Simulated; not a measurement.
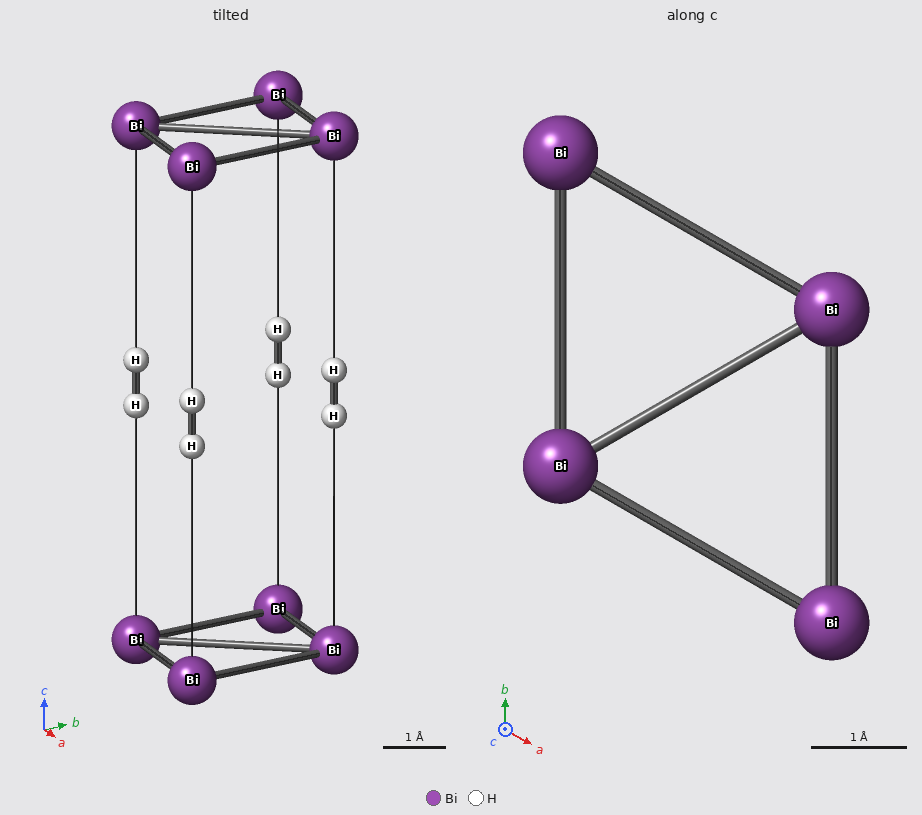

The figure gives a ball-and-stick picture of the atoms, viewed slightly off an axis and along the c axis. The wireframe shows the conventional unit cell. Cell: a = 3.30 Å, b = 3.30 Å, c = 8.49 Å, α = 90.00°, β = 90.00°, γ = 120.00°.

Provenance: a random cell made by a generator, so it need not be a real form of the compound. Earlier steps of the study may have refined or changed the cell and positions. It went into a calculation with the program.

Q: In words:

A: It has the composition BiH2. Space group: P6/mmm (No. 191). Lattice: primitive hexagonal. The cell comprises 1 formula unit: 1 Bi, 2 H. Around each Bi lie six Bi at about 3.3 Å. H is surrounded by one H at about 0.8 Å.

Theory: DFT PBE, scalar-relativistic, plane waves, PAW. Numerical settings: plane waves up to 420 eV, 18×18×6 k-mesh, Gaussian smearing of 0.1 eV, no spin polarisation.

Q: What is the band gap, if any?

A: No gap: in this calculation bands cross the Fermi level.

Q: Give the Bader charge of each element.

A: Bi +0.02 e; H -0.01 e.

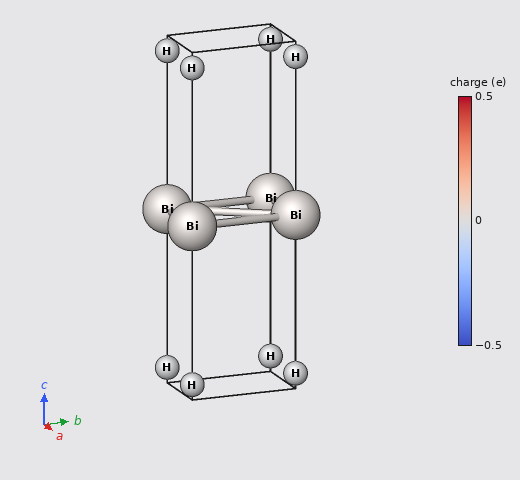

The atoms coloured by those charges. The run's cell of 3 atoms is drawn, so axes and origin can differ from the first picture.

Q: Do the forces and the stress vanish for this geometry?

A: Yes. All forces vanish to within 0.01 eV/Å. The pressure is 0.0 GPa, close to zero.

Cost: the PBE single point behind this (3 atoms in its input) needed 25 s on one thread of AMD EPYC 9R14 (Zen 4), with a peak memory of 0.55 GiB. The command was `dft run input.yaml --threads 1 --pin off --max-ram 2048MiB --backend cpu --events-out ev --progress --plain --runs-dir out`. The host was shared with other jobs. The program was a development build.
